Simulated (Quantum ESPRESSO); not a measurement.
## Projected density-of-states run of PtS (part 4 of 4)

PtS (Fm-3m, 4 atoms in the cell); Kohn-Sham DFT of a periodic cell, PBE, DFT+U, JTH 2.0 PBE, spin-polarised (Quantum ESPRESSO 7.5); cutoff 489.81 eV, 3×3×3 k-mesh, Gaussian smearing of 0.05 eV, collinear spins. The structure was built on a prototype by a generator; it need not be a known phase.

Geometry of the input (Å; fractional positions):
```
2.6676  5.3351  2.6676
2.6676  0.0000  2.6676
2.6676  0.0000  -2.6676
Pt 0.5000  0.5000  -0.0000
S  0.0000  0.0000  0.0000
Pt -0.0000  0.5000  0.5000
S  0.5000  -0.0000  0.5000
```

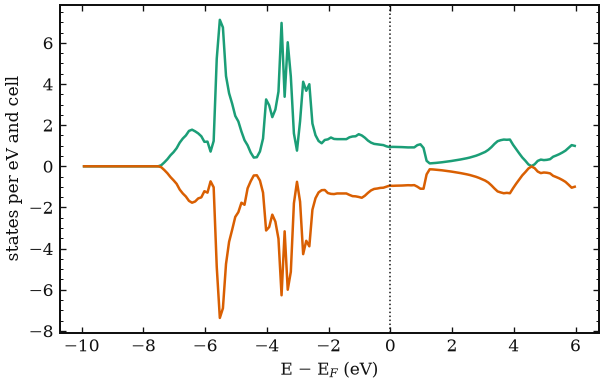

**Figure 1.** Density of states from the levels on the mesh of the run, whose fine structure reflects that mesh, with energies from the Fermi level of the run (spin down drawn downwards). At the top of the window the curve may fall because the computed bands end.

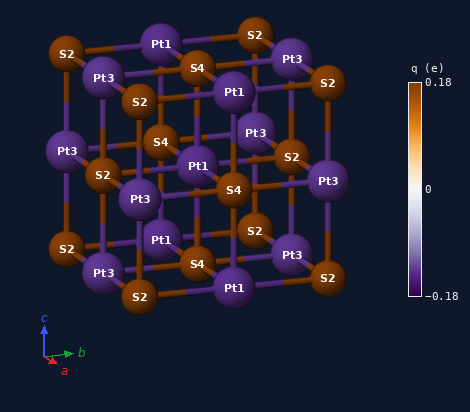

**Figure 2.** Löwdin charges, as the colour of each atom (ball-and-stick view of the cell 2 times as large as that of the calculation, set on its symmetry axes, seen slightly off an axis; atoms are numbered from 1 in the order of the input). By element: Pt −0.14 and S +0.17 e.

Key numbers:

| quantity | value |
| --- | --- |
| outcome | converged |
| space group (tolerance 0.01 Å) | Fm-3m (225) |
| electrons treated | 32 |
| free energy | −22133.6293 eV |
| Fermi energy of the self-consistent step | 10.377 eV |
| gap on the k-point mesh | none (metallic) |
| net moment of the cell | 0.05 μB |
| integrated absolute moment | 0.05 μB |
| largest force (length of the vector) | under 0.001 eV/Å |
| wall time | 6 min |
| peak memory | 0.19 GiB |

Notes:

Notes on the run: SCF correction compared to forces is large; eigenvalues not converged; negative rho. Points of doubt noted for this run: coarse mesh. Spin–orbit coupling is left out, which matters for Pt. The k-point mesh is coarse for a cell of this size, so the results may not be converged.

Hardware used: one thread of Arm Neoverse V2. The host was shared with other jobs.
